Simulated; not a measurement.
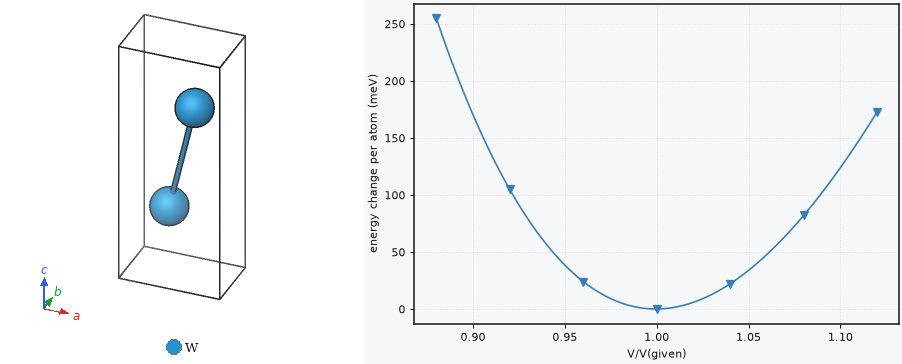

The figure shows the energy change per atom against V/V(given) for W, space group P6_3/mmc (No. 194). The conventional cell is drawn beside the plot.

Starting cell:
```
W
1.0
     2.77746    0.00000    0.00000
    -1.38873    2.40535    0.00000
     0.00000    0.00000    4.94823
W
2
Direct
  0.33333 0.66667 0.25000
  0.66667 0.33333 0.75000
```

Computed with an electronic-structure code: plane-wave DFT, scalar-relativistic PAW made under PBE with cores redone for the functional, no dispersion; the given relaxed cell is scaled uniformly, energy at zero smearing counts from the unscaled cell, pressure at the given Fermi-Dirac smearing is positive in compression. Level: PBE, no spin polarisation.

| setting | value |
| --- | --- |
| wave cutoff | 420 eV |
| smearing width | 0.1 eV |
| k mesh | 15×15×7 |

V(given) is 16.53 Å³/atom.

This calculation gives: equilibrium volume 16.52 Å³/atom and bulk modulus 280 GPa.

Now the level changes from PBE to r2SCAN, each curve being scaled from that level's own relaxed cell. The second calculation uses wave cutoff 500 eV. What happens?

The equilibrium volume falls from 16.52 to 16.31 Å³/atom (−1.3 %) and the bulk modulus rises from 280 to 294 GPa (+5.0 %).

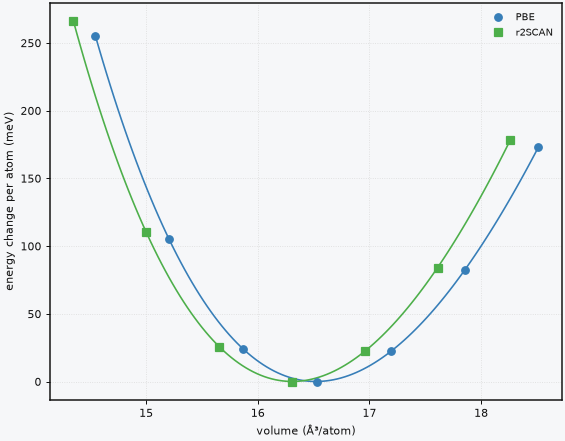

The two results together.

V0 and the bulk modulus come from third-order Birch–Murnaghan fits.

Wall times with 2 atoms in the input: PBE equation of state (7 runs), 3.4 to 7.2 s each; r2SCAN equation of state (7 runs), 9.5 to 12 s each. They ran on one thread of Intel Xeon Platinum 8259CL (Skylake/Cascade Lake). The times give a sense of scale, and aren't a controlled comparison. The hosts were shared, and the program was a development build.
